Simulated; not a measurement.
System: Ir, space group Im-3m (No. 229).

Starting cell:
```xyz
1
Lattice="-1.5441 1.5441 1.5441 1.5441 -1.5441 1.5441 1.5441 1.5441 -1.5441" Properties=species:S:1:pos:R:3 pbc="T T T"
Ir    0.0000    0.0000    0.0000
```

Input of one of the runs behind the figure:
```
crystal:
  lattice:
    - [-1.5232378122, 1.5232378122, 1.5232378122]
    - [1.5232378122, -1.5232378122, 1.5232378122]
    - [1.5232378122, 1.5232378122, -1.5232378122]
  atoms:
    - { symbol: Ir, position: [0.0, 0.0, 0.0] }
hamiltonian:
  xc: r2scan
  pseudopotentials:
    kind: paw
    paw:
      Ir: "pseudopotentials/Ir.paw"
basis:
  ecutwfc: 500
  fft_grid_basis: typed
kpoints:
  mp_grid: { grid: [16, 16, 16], shift: [0, 0, 0] }
magnetization:
  spin_polarized: false
scf:
  occupations: { method: fermi_dirac, width: 0.1 }
  lower_state_search: "off"
output:
  stress: true
  write_density: true
  write_potential: true
  elf: true
  volumetric_format: npy
```

Run as:
```bash
dft run input.yaml --threads 1 --pin off --max-ram 3584MiB --backend cpu --events-out ev --progress --plain --runs-dir out
```

Computed with an electronic-structure code: plane-wave DFT, scalar-relativistic PAW made under PBE with cores redone for the functional, no dispersion; the given relaxed cell is scaled uniformly, energy at zero smearing counts from the unscaled cell, pressure at the given Fermi-Dirac smearing is positive in compression. Level: r2SCAN, no spin polarisation.

- wave cutoff: 500 eV
- smearing width: 0.1 eV
- k mesh: 16×16×16

V(given) is 14.73 Å³/atom.

Predict the energy change per atom and pressure against V/V(given). The V/V(given) takes the values 0.88, 0.92, 0.96, 1.00, 1.04, 1.08, 1.12.

A third-order Birch–Murnaghan fit gives V0 = 14.71 Å³/atom, B0 = 333 GPa and B′ = 5.0. The energy change per atom is 280 meV at V/V(given) 0.88 and 178 meV at 1.12; the lowest computed point is at V/V(given) 1.00 (0 meV). The pressure falls from 58.56 GPa at V/V(given) 0.88 to −28.08 GPa at 1.12, and changes sign near 1.00.

```
V/V(given)  energy change per atom (meV)  pressure (GPa)
      0.88                           280           58.56
      0.92                           113           34.29
      0.96                            25           15.17
      1.00                             0            0.13
      1.04                            24          -11.68
      1.08                            86          -20.91
      1.12                           178          -28.08
```

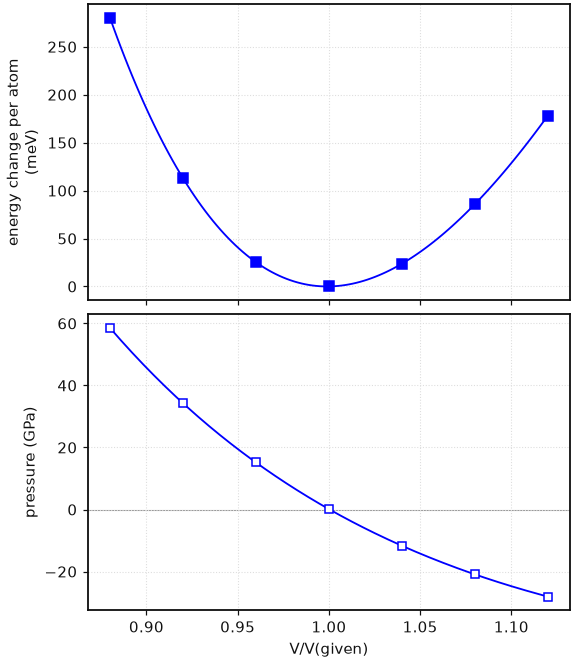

Timing: 7 timed runs behind this (r2SCAN equation of state) took 5.1 to 10 s of wall time each (median 5.9 s), on one thread of Intel Xeon Platinum 8259CL (Skylake/Cascade Lake). The hosts were shared, so the times are rough. The program was a development build.
